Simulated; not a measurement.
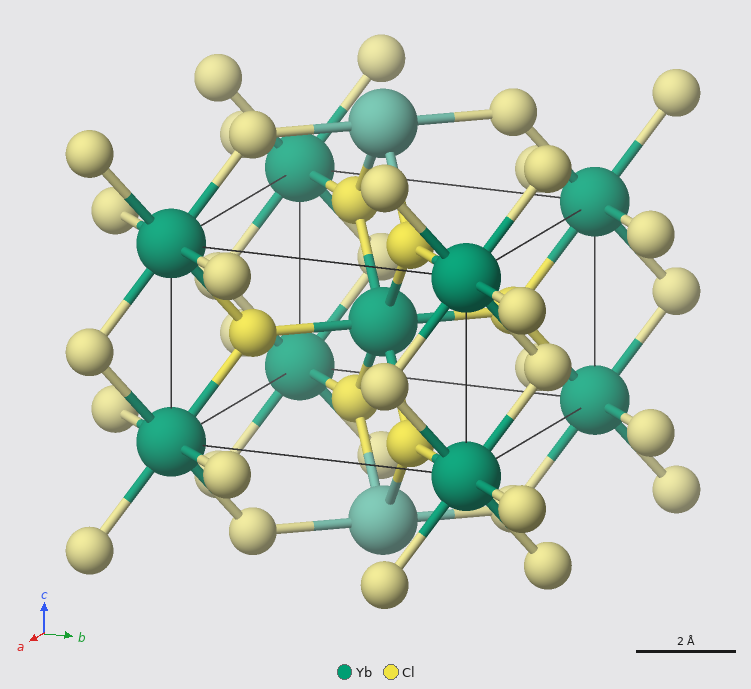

The crystal in a ball-and-stick representation, seen slightly off an axis. The parallelepiped is the conventional unit cell. Atoms just outside the outline that bond to atoms inside are added, in fainter colours.

YbCl₂, space group Pnnm (No. 58), a = 6.434 Å, b = 6.554 Å, c = 4.174 Å, α = 90.00°, β = 90.00°, γ = 90.00°. Provenance: a structure type filled with these elements by a generator (whether the compound takes this form wasn't checked). Earlier steps of the study may have refined or changed the cell and positions. It went into a calculation with the program.

This one geometry was computed with an electronic-structure code (DFT, plane waves, PAW) at four levels of theory: PBE, PBE with spin-orbit coupling, HSE06 and r2SCAN.

> Which level gives the highest pressure at this volume, and what does that say about its equilibrium volume?

Highest: HSE06 (0.5 GPa), which points to the largest equilibrium volume. Lowest, with the smallest volume: r2SCAN (-1.2 GPa). Levels within 0.5 GPa of each other can't be told apart.

> How does the band gap change with the level of theory?

PBE with spin-orbit coupling: a gap of 0.20 eV, direct; PBE: a gap of 0.75 eV, direct; r2SCAN: a gap of 1.02 eV, direct; HSE06: a gap of 3.24 eV, direct.

> Collect the results in a table.

| level | cutoff (eV) | k-mesh of the run's cell | gap (eV) | pressure (GPa) |
| --- | --- | --- | --- | --- |
| PBE | 420 | 4×4×8 | 0.75 | 0.0 |
| PBE with spin-orbit coupling | 420 | 4×4×8 | 0.20 | -0.2 |
| HSE06 | 420 | 4×4×6 | 3.24 | 0.5 |
| r2SCAN | 500 | 4×4×8 | 1.02 | -1.2 |

Gaps are taken on the k-mesh or band path of each run.

Wall-clock times with 6 atoms in the input: PBE single point, 39 s; r2SCAN single point, 60 s; PBE single point with spin-orbit coupling, 3.2 min; HSE06 single point, 19 min. They ran on 4 threads of Arm Neoverse V1. Launch command: `dft run input.yaml --threads 4 --pin off --max-ram 8192MiB --backend cpu --events-out ev --progress --plain --runs-dir out`. The times give a sense of scale, and aren't a controlled comparison. The hosts were shared, and the program was a development build.
